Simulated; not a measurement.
# HoAu: what the fields show

```yaml
crystal:
  lattice:
    - [3.69641, 0.00000, 0.00000]
    - [0.00000, 3.69641, 0.00000]
    - [0.00000, 0.00000, 3.69641]
  atoms:
    - { symbol: Ho, position: [0.00000, 0.00000, 0.00000] }
    - { symbol: Au, position: [0.50000, 0.50000, 0.50000] }
```

Space group Pm-3m; started from the CsCl prototype; the SCF solution may not be the lowest one; Hubbard U of 6 eV on Ho f only; spin-polarised.

All numbers below come from DFT PBE+U, scalar-relativistic, plane waves, PAW.

Core electrons are frozen (PAW), and the valence fields are smoothed inside the atomic spheres.

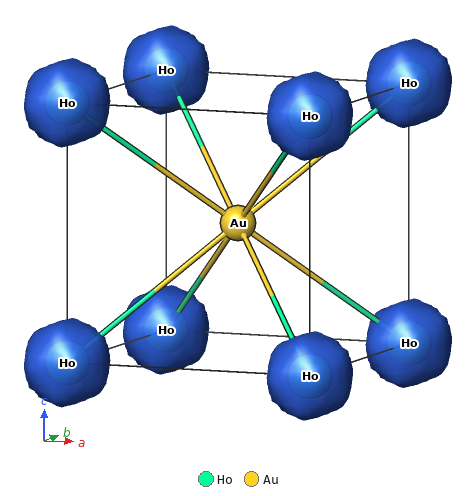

Figure 1. Isosurfaces of the spin density (up minus down) at +0.8 (blue) and −0.8 e/Å³ (red), seen slightly off an axis. Sticks mark near contacts.

### Which atoms carry the moments, and with what signs?

The largest spin moments sit on Ho: +3.1 μB in one cell of 2 atoms: parallel main moments, as the calculation's own cell holds one site of this kind. The cell of the calculation (2 atoms) carries 3.2 μB of net spin moment. Only one sign reaches the isovalue.

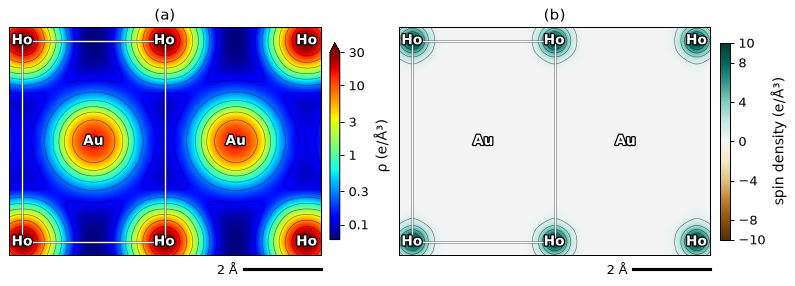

Figure 2. (a) valence pseudo-density; (b) spin density (up minus down) on the (101̄) plane of the conventional cell.

### Interpret the plot.

The plane passes through Ho and Au nuclei. Ho–Au (3.20 Å): ρ at the midpoint is about 0.15 e/Å³. Between the atoms the lowest density in this plane is 0.06 e/Å³.

### What Bader charges does the calculation give?

Electrons move from Ho towards Au. Bader charges: Ho +1.23 and Au −1.23 e.

A run of the calculation behind this (2 atoms in its input, 2 SCF iterations) took 38 s of wall time on 2 threads of Arm Neoverse N1, with a peak memory of 0.58 GiB. Command: `dft run input.yaml --threads 2 --pin off --max-ram 2662MiB --backend cpu --events-out ev --progress --plain --runs-dir out`. The host was shared, so the time is rough. The program was a development build.
